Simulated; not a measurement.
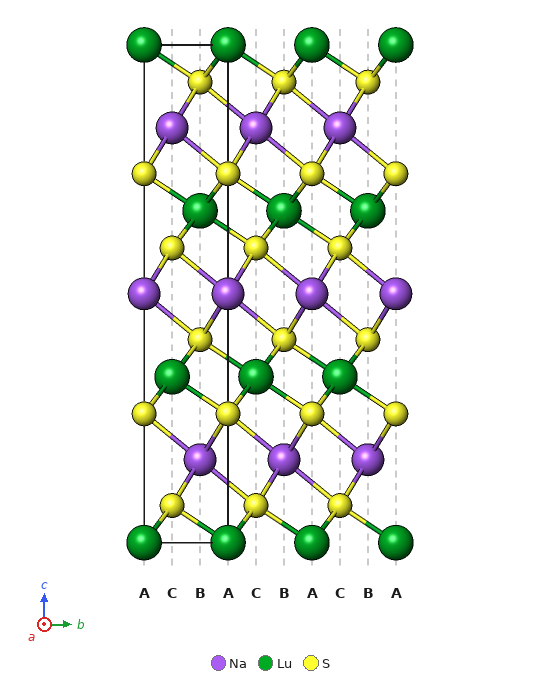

The picture looks along a close-packed row of the hexagonal mesh; c points upwards. The dashed lines mark the three columns A (0, 0), B (1/3, 2/3) and C (2/3, 1/3). The sequence starts with the first layer at or above the cell's origin.

System NaLuS2 (space group R-3m, No. 166); source of the atomic positions: coordinates from a relaxation with DFT PBEsol, scalar-relativistic, plane waves, PAW.

Q: Read off the stacking sequence over one period.

A: Lu(A) – S(C) – Na(B) – S(A) – Lu(C) – S(B) – Na(A) – S(C) – Lu(B) – S(A) – Na(C) – S(B) (twelve layers in 19.77 Å).

Q: How are the S layers alone stacked?

A: S layers alone: CABCAB, the cubic close-packed type.

Q: Which positions between or in the S layers do the other atoms fill?

A: Na: three octahedral sites; Lu: three octahedral sites, counted in one hexagonal cell.

Q: What short polytype symbol fits?

A: Polytype symbol O3, Delmas's symbol (site of Na and number of slabs in the repeat).

The PBEsol cell relaxation behind this (4 atoms in its input) took 52 s (wall time) on 4 threads (processor not recorded). The program was a development build.
